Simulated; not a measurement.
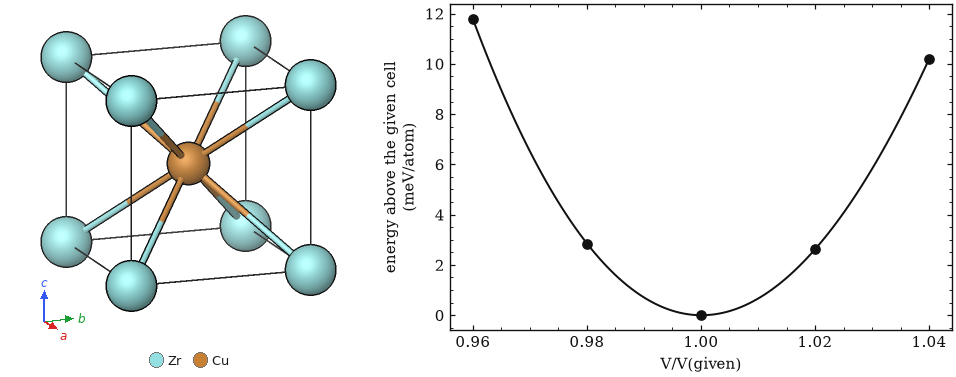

The plot gives the computed energy above the given cell against V/V(given) for ZrCu, space group Pm-3m (No. 221) (cell built by us, not taken from a database). The conventional cell is drawn beside the plot.

Starting cell:
```cif
data_structure
_symmetry_space_group_name_H-M 'P 1'
_symmetry_Int_Tables_number 1
_cell_length_a 3.2244
_cell_length_b 3.2244
_cell_length_c 3.2244
_cell_angle_alpha 90.000
_cell_angle_beta 90.000
_cell_angle_gamma 90.000
_cell_volume 33.52
loop_
_atom_site_label
_atom_site_type_symbol
_atom_site_fract_x
_atom_site_fract_y
_atom_site_fract_z
_atom_site_occupancy
Zr1 Zr 0.00000 0.00000 0.00000 1
Cu1 Cu 0.50000 0.50000 0.50000 1
```

How it was computed, with an electronic-structure code: plane-wave density functional theory, PAW datasets, Gaussian smearing 0.05 eV: equation of state, the given cell scaled in volume with shape and atoms relaxed at each volume (as far as symmetry leaves them free); third-order Birch-Murnaghan fit. Level: PBEsol, no spin polarisation.

PAW set soft_2; wave cutoff 420 eV; k mesh 10×10×10; symmetry use detected.

V(given) is 16.76 Å³/atom.

From this curve and the settings, what does the calculation give for the pressure at the same points?

The pressure falls from 5.8 GPa at V/V(given) 0.96 to −4.7 GPa at 1.04, and changes sign near 1.00.

| V/V(given) | pressure (GPa) |
| --- | --- |
| 0.96 | 5.8 |
| 0.98 | 2.8 |
| 1.00 | 0.0 |
| 1.02 | −2.5 |
| 1.04 | −4.7 |

Run times: 5 of the runs behind this (PBEsol single point; inputs of 2 atoms) needed 1 to 3.9 s of wall time each (median 1.1 s), on 4 threads (processor not recorded). The program was a development build.
